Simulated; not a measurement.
```xyz
2
Lattice="2.8984 0.0000 0.0000 0.0000 2.8984 0.0000 0.0000 0.0000 3.6605" Properties=species:S:1:pos:R:3 pbc="T T T"
Ti    0.0000    0.0000    0.0000
O     0.0000    0.0000    1.8303
```

Space group P4/mmm; a generated structure, not necessarily the stable one; computed pressure about 5 GPa in this cell.

The calculation used Kohn-Sham DFT of a periodic cell, PBE, built-in PAW.

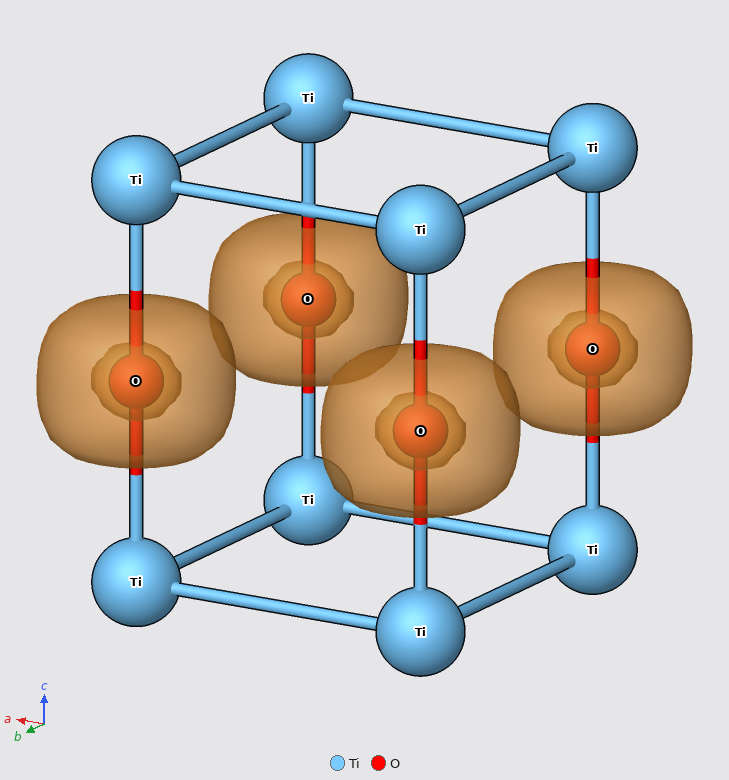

TiO. Isosurface of the ELF at 0.7 (orange), seen at an oblique angle. Core shells and regions of very low density are left out. Sticks mark near contacts.

In a PAW calculation such maps are meaningful between the atoms, not at the nuclei.

> Describe the localisation domains.

The ELF exceeds this value in one region wrapped around O (its valence shell), counted in one cell of 2 atoms. Regions shared between cells count once.

Values along some short contacts:
Ti–O (1.83 Å): the ELF peaks at about 0.85 in the valence shell of O, 0.5 Å from its nucleus, and drops to about 0.25 between the two atoms: no localised pair shows between them. Ti–Ti (2.90 Å): the ELF is about 0.40 at the midpoint.

> Does the calculation make it a metal, or give it a gap?

It has no gap at the Fermi level in this calculation; for some compounds with open d or f shells that is a failure of the functional, or of the magnetic order tried, and not a property.

The PBE cell relaxation behind this (2 atoms in its input) took 8.9 s on 2 threads of Arm Neoverse V1, with a peak memory of 0.32 GiB. The command was `dft run input.yaml --threads 2 --pin off --max-ram 5632MiB --backend cpu --events-out ev --progress --plain --runs-dir out`. The host was shared, so the time is rough. The program was a development build.
